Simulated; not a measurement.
Input of the run:

```
crystal:
  lattice:
    - [2.1252724242, 1.2270266062, 6.8929662561]
    - [-2.1252724242, 1.2270266062, 6.8929662561]
    - [0.0, -2.4540532124, 6.892966256]
  atoms:
    - { symbol: Cd, position: [0.0, 0.0, 0.0] }
    - { symbol: I, position: [0.2503362988, 0.2503362988, 0.2503362988] }
    - { symbol: I, position: [0.7496637012, 0.7496637012, 0.7496637012] }
kpoints:
  mp_grid: { grid: [8, 8, 8] }
  band_path:
    path:
      - [[0.0, 0.0, 0.0], [0.5, 0.5, 0.5], [0.8122079598504, 0.1877920401496, 0.5]]
      - [[0.5, -0.1877920401496, 0.1877920401496], [0.5, 5.066834119761e-17, -5.634124204474e-17], [0.0, 0.0, 0.0], [0.3438960200748, -0.3438960200748, -3.459450903426e-17]]
      - [[0.6561039799252, 9.186212915022e-17, 0.3438960200748], [0.5, 1.257588914991e-16, 0.5], [0.0, 0.0, 0.0]]
    npoints: 10
hamiltonian:
  xc: pbe
scf:
  occupations: { method: fermi_dirac, width: 0.02 }
  n_extra_bands: 4
output:
  forces: true
  stress: true
  eigenvalues: true
```

System: CdI2, space group R-3m, 3 atoms in the primitive cell, relaxed with r2SCAN+rVV10.

Computed with an electronic-structure code: PBE, built-in PAW set, no spin polarisation, no spin-orbit coupling, 8×8×8 k mesh, 420 eV cutoff, Fermi-Dirac smearing of 0.02 eV.

What will the band structure and density of states look like? The path is Γ–T–H2|H0–L–Γ–S0|S2–F–Γ.

The material is gapped. The gap along this path is 2.07 eV and indirect, from the valence-band top between Γ and S0 to the conduction-band bottom at F; the smallest direct gap is 2.19 eV, at F. At T the top valence band lies only 0.03 eV lower. The top valence band spans 0.7 eV and the lowest conduction band 1.6 eV. The direct gaps are 3.62 eV at T, 2.19 eV at F and 3.22 eV at L. Within the window shown, the tallest peak of the filled states lies 0.4 eV under the valence-band top, at about 4.8 states per eV and cell.

Spin-orbit coupling is left out, which matters for I. LDA, GGA and most meta-GGA functionals understate gaps. The cell was built by a generator and needn't be a form met in nature. In reduced coordinates of the cell that was run, L is (0.5, 0, 0) and F is (0.5, 0.5, 0).

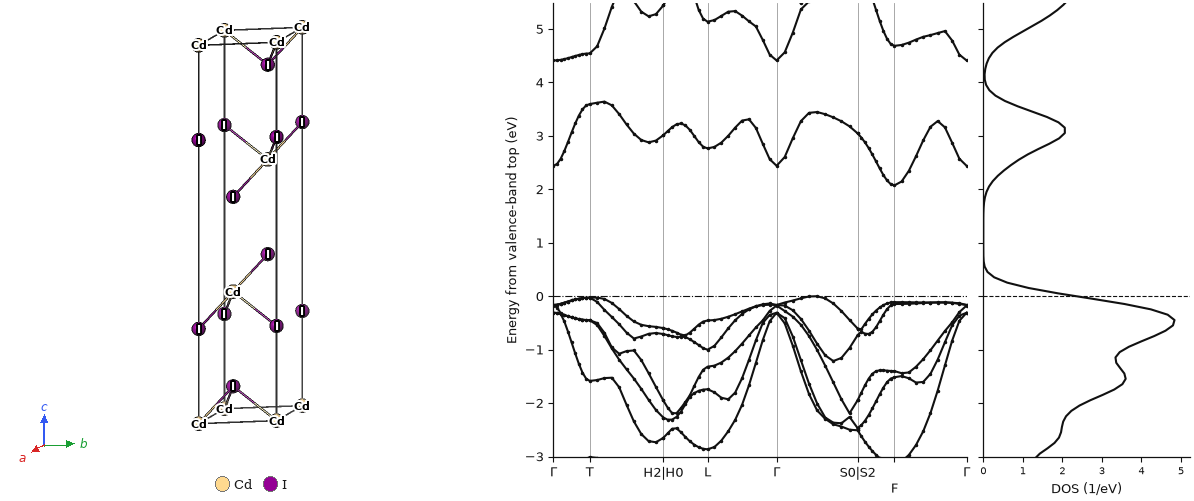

Band structure and density of states, beside the structure. Energies are counted from the top of the valence band. The DOS curve is built from the levels of the k mesh with Gaussians 0.55 eV wide, which also blur the band edges; ripples of that width can come from the mesh.

Cost: the PBE band structure behind this (3 atoms in its input) took 11 s (wall time) on 2 threads of Intel Xeon at 2.7 GHz. The command was `dft run input.yaml --threads 2 --pin off --max-ram 2211MiB --backend cpu --events-out ev --progress --plain --runs-dir out`. The host was shared, so the time is rough. The program was a development build.
